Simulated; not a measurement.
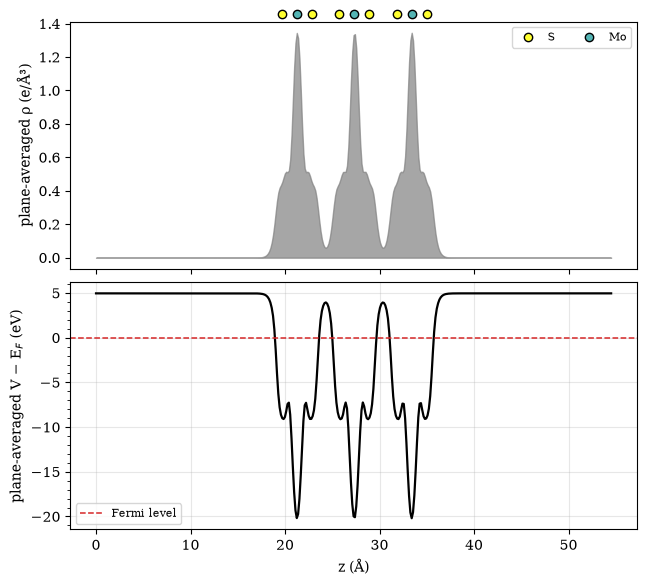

*MoS$_{2}$. Plane average of the electrostatic potential energy of an electron and of the valence charge density (pseudo) across the slab. Circles mark the heights of the atoms.*

Computed without spin polarisation.

Theory: DFT HSE06, scalar-relativistic, plane waves, PAW.

Core electrons are frozen (PAW), and the valence fields are smoothed inside the atomic spheres.

Input file:

```
crystal:
  lattice:
    - [3.1284, 0.0, 0.0]
    - [-1.5642, 2.7092738732, 0.0]
    - [0.0, 0.0, 54.6480000066]
  atoms:
    - { symbol: S, position: [0.6666666667, 0.3333333333, 0.1659394905] }
    - { symbol: Mo, position: [0.3333333333, 0.6666666667, 0.1947668731] }
    - { symbol: S, position: [0.6666666667, 0.3333333333, 0.2235697019] }
    - { symbol: S, position: [0.3333333333, 0.6666666667, 0.2770216385] }
    - { symbol: Mo, position: [0.6666666667, 0.3333333333, 0.3058117406] }
    - { symbol: S, position: [0.3333333333, 0.6666666667, 0.3346018426] }
    - { symbol: S, position: [0.6666666667, 0.3333333333, 0.3880537792] }
    - { symbol: Mo, position: [0.3333333333, 0.6666666667, 0.4168566081] }
    - { symbol: S, position: [0.6666666667, 0.3333333333, 0.4456839906] }
  periodic: [true, true, false]
scf:
  occupations: { method: gaussian, width: 0.01 }
  n_extra_bands: 8
output:
  eigenvalues: true
  eigenstates:
    kpoints:
      - [0.333333, 0.333333, 0.0]
      - [0.0, 0.0, 0.0]
      - [0.166667, 0.166667, 0.0]
      - [0.175, 0.175, 0.0]
      - [0.183333, 0.183333, 0.0]
    top_band: c8
    e_range: [-2.5, 3]
  write_density: true
  write_potential: true
  elf: true
  volumetric_format: npy
kpoints:
  mp_grid: { grid: [6, 6, 1] }
hamiltonian:
  xc: hse06
```

Launched as:

```sh
dft run input.yaml --threads 4 --pin off --max-ram 14336MiB --backend cpu --events-out ev --progress --plain --runs-dir out
```

How far above the Fermi level of the calculation is the vacuum level?

Answer. 5.0 eV. The slab has a gap, so where the Fermi level lies in it, or at its edge, is a convention, and this isn't a work function in the metallic sense.

How thick is the slab, and how wide the vacuum?

Answer. The outermost nuclei are 15.3 Å apart, in 9 atomic planes; the rest of the cell's height, 39.4 Å, is vacuum.

The HSE06 single point behind this (9 atoms in its input) took 2.8 min of wall time on 4 threads of Intel Xeon 6975P-C (Granite Rapids), with a peak memory of 7.5 GiB. The host was shared with other jobs. The program was a development build.
